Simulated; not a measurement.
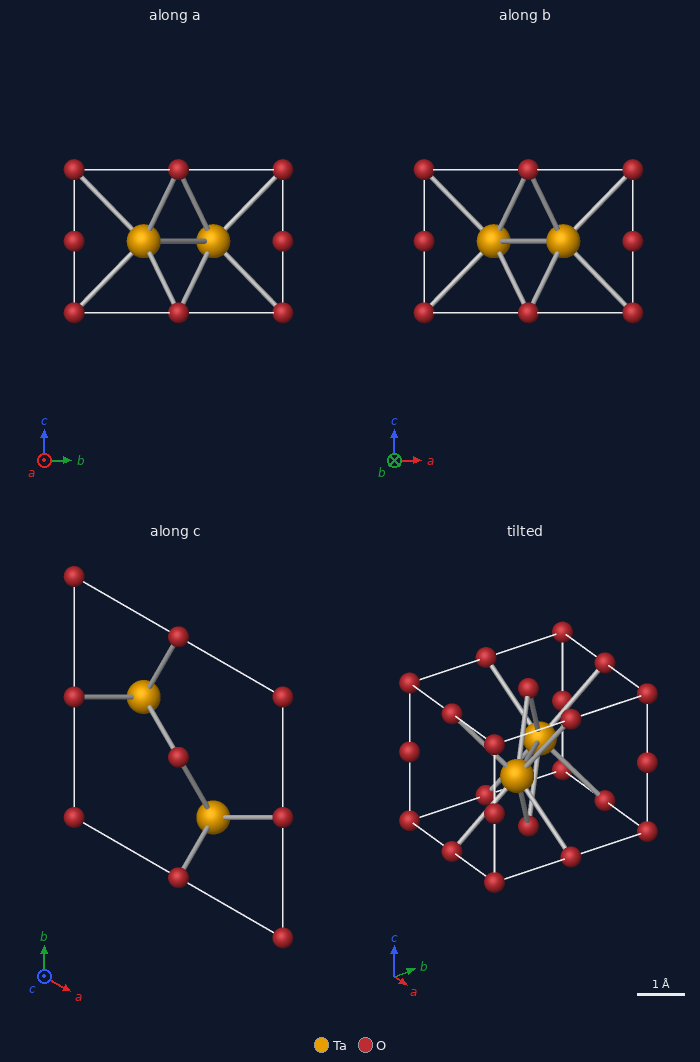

A ball-and-stick rendering, viewed along the a axis, along the b axis, along the c axis and slightly off an axis. The conventional unit cell is drawn as a box.

Lattice parameters: a = 5.1996 Å, b = 5.1996 Å, c = 3.0895 Å, α = 90.000°, β = 90.000°, γ = 120.000°.

Question: Give the structure in the form of a CIF in P1 with every atom of the cell.

Answer:
```cif
data_structure
_symmetry_space_group_name_H-M 'P 1'
_symmetry_Int_Tables_number 1
_cell_length_a 5.1996
_cell_length_b 5.1996
_cell_length_c 3.0895
_cell_angle_alpha 90.000
_cell_angle_beta 90.000
_cell_angle_gamma 120.000
_cell_volume 72.34
loop_
_atom_site_label
_atom_site_type_symbol
_atom_site_fract_x
_atom_site_fract_y
_atom_site_fract_z
_atom_site_occupancy
Ta1 Ta 0.3333 0.6667 0.5000 1
Ta2 Ta 0.6667 0.3333 0.5000 1
O1 O 0.5000 0.0000 0.0000 1
O2 O 0.0000 0.5000 0.0000 1
O3 O 0.5000 0.5000 0.0000 1
O4 O 0.0000 0.0000 0.5000 1
O5 O 0.0000 0.0000 0.0000 1
```

Starting structure: a random cell made by a generator, so it need not be a real form of the compound. Earlier steps of the study, as a rule a relaxation of our own, may have changed the cell and positions, so they can lie some per cent off the listed ones. It was run through an electronic-structure code as a DFT input.

The PBE single point behind this (7 atoms in its input) took 35 s (wall time) on one thread of Intel Xeon at 2.5 GHz (Skylake/Cascade Lake), with a peak memory of 0.43 GiB. Launch command: `dft run input.yaml --threads 1 --pin off --max-ram 2560MiB --backend cpu --events-out ev --progress --plain --runs-dir out`. The host was shared, and the program was a development build.
